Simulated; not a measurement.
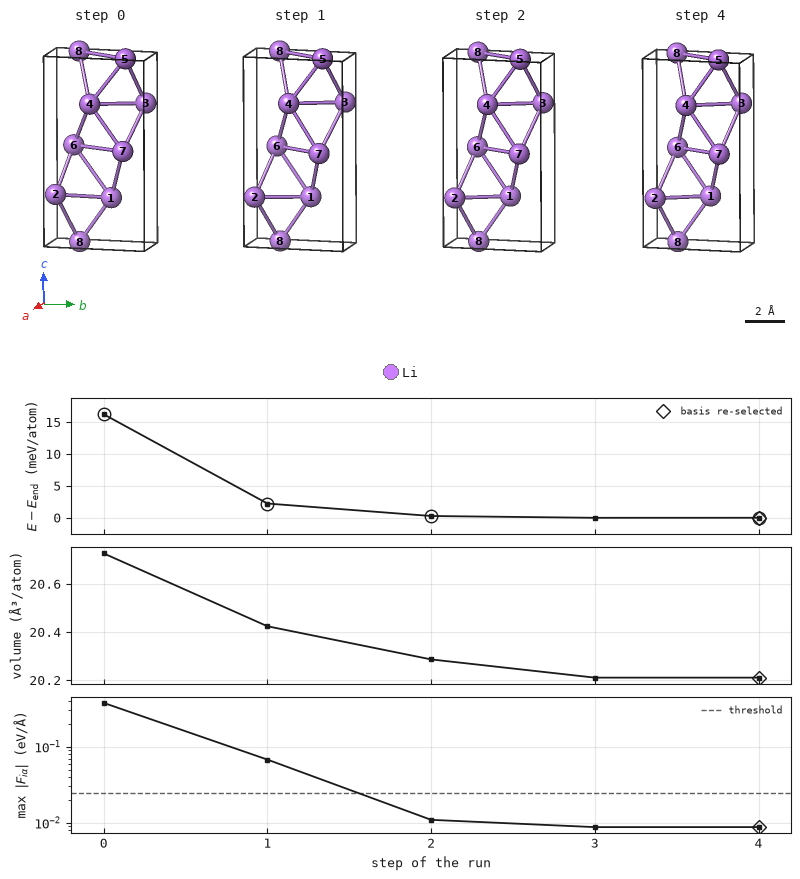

Frames of a relaxation of solid Li (a generated structure, set up in P1) (coarse preliminary run), marked on the history of the run. Style: ball-and-stick. Shown: the cell of the calculation, slightly off an axis.

Method: DFT PBE, scalar-relativistic, plane waves, PAW. Settings: plane-wave cutoff 420 eV; k-point mesh 8 × 4 × 2; occupations gaussian; smearing width 0.2 eV; no spin polarisation; cell and atoms relaxed; force threshold 0.025 eV/Å; at most 60 steps.

**What happens along the run?**

The largest move relative to the cell is that of Li6, 0.27 Å roughly along [−3 3 −1]. Cell: a 3.065 → 3.130 Å (+2.1 %), b 5.382 → 5.195 Å (−3.5 %), c 10.054 → 9.943 Å (−1.1 %), α 90.4° → 90.8°, β 89.4° → 90.0°, γ 88.9° → 89.8°. Volume −2.5 %. Among the contacts that change: Li6–Li7 3.368 → 3.029 Å, Li1–Li6 3.379 → 3.057 Å, Li2–Li8 3.338 → 3.059 Å, Li5–Li8 3.304 → 3.030 Å. The space group, which depends on the tolerance, stays P1 (No. 1). After 3 accepted moves (4 points after the start) the energy has fallen by 16.2 meV per atom. Largest force component: 0.38 eV/Å at the start, 0.0088 eV/Å at the end. The pressure goes from −0.13 to 0.02 GPa. The SCF was repeated once at an unchanged geometry on a basis and grid sized afresh for the cell, which shifted the energy by less than 0.05 meV per atom at most. Energy changes below include the shifts from bases selected anew. From step 0 to 1: Li6 moves most (0.19 Å), volume −1.5 %, energy −14.0 meV per atom. From step 1 to 2: Li1 moves most (0.10 Å), volume −0.7 %, energy −2.0 meV per atom. From step 2 to 4: Li1 moves most (0.06 Å), volume −0.4 %, energy −0.3 meV per atom.

The PBE cell relaxation behind this (8 atoms in its input) took 50 s (wall time) on one thread of Arm Neoverse V1, with a peak memory of 0.37 GiB. Launch command: `dft run input.yaml --threads 1 --pin off --max-ram 2560MiB --backend cpu --events-out ev --progress --plain --runs-dir out`. The host was shared, so the time is rough. The program was a development build.
